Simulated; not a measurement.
System: antifluorite-type K₂Te, space group Fm-3m, 3 atoms in the primitive cell, relaxed with r2SCAN; cubic a = 8.182 Å. Starting point: PBE, built-in PAW set, no spin polarisation, no spin-orbit coupling, 4×4×4 k mesh, 420 eV cutoff, fixed occupations. Many-body step: G0W0 with empty bands 222, screening cutoff 80 eV and frequency treatment contour deformation.

In PBE the smallest gap over these k points is 2.18 eV, with direct gaps of 2.23 eV at Γ, 3.17 eV at X and 3.97 eV at L.

What does G0W0 give?

Answer. Over the k points that were corrected, the smallest gap goes from 2.18 eV in PBE (L to Γ) to 3.49 eV in G0W0 (L to Γ), a change of +1.31 eV (+60 %). Counted from the valence top, the lowest empty level moves by +1.31 eV at Γ, +1.31 eV at X and +1.49 eV at L; over the 8 points that were corrected the shifts run from +1.31 to +1.49 eV: a spread of 0.18 eV on a mean of 1.37 eV, so one scissor shift describes this level well. The quasiparticle weight (renormalisation factor) lies between 0.75 and 0.81 for the top filled and first empty levels.

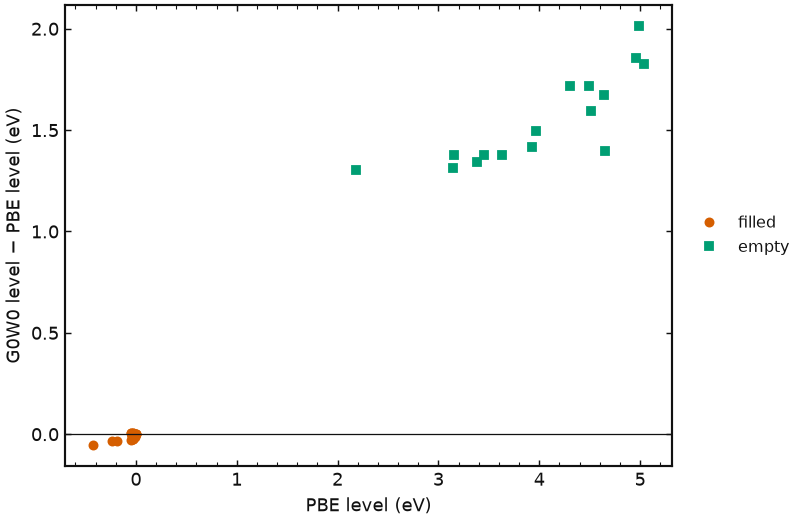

Change of each level from PBE to G0W0 against its PBE energy, both sets counted from their own valence top.

```csv
k point,PBE direct gap (eV),G0W0 direct gap (eV)
Γ,2.23,3.53
X,3.17,4.51
L,3.97,5.46
```

Spin-orbit coupling is left out, which matters for Te. The k mesh is thin for GW. The cell was built by a generator and needn't be a form met in nature. Bands, cutoffs and mesh are finite, so these values aren't at the basis limit.

Time and hardware: the run behind this (3 atoms in its input) took 45 s of wall time on 2 threads of Intel Xeon Platinum 8175M (Skylake/Cascade Lake), with a peak memory of 0.62 GiB. The command was `dft run input.yaml --threads 2 --pin off --max-ram 3686MiB --backend cpu --events-out ev --progress --plain --runs-dir out`. The host was shared, so the time is rough. The program was a development build.
